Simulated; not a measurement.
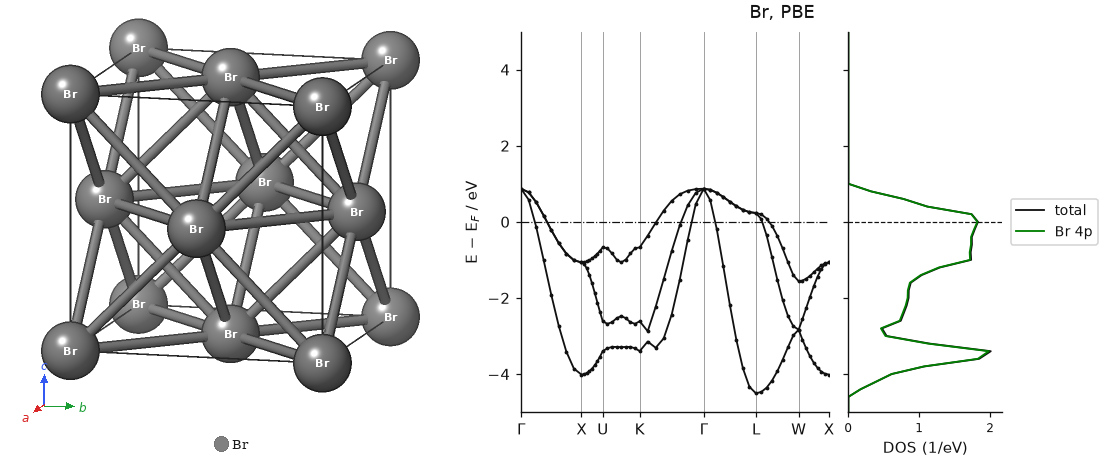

Band structure and density of states, beside the structure. Energies are counted from the Fermi level. The path runs straight from each named point to the next. The partial curves are projected on atomic shells.

System: Br, space group Fm-3m, 1 atom in the cell.

```xyz
1
Lattice="0.0000 2.3617 2.3617 2.3617 0.0000 2.3617 2.3617 2.3617 0.0000" Properties=species:S:1:pos:R:3 pbc="T T T"
Br    0.0000    0.0000    0.0000
```

Level of theory: DFT, PBE, all-electron LAPW, scalar-relativistic, no spin polarisation, 16×16×16 k mesh, Fermi-Dirac smearing of 0.03 eV.

Question: Does this material conduct, going by its bands?

Answer: A metal: 3 bands cross the Fermi level along this path.

The run has no spin polarisation, and a density of states this high at the Fermi level may favour a magnetic state.

Run time: the run behind this took 11 s of wall time on one thread (processor not recorded). The program was a development build.
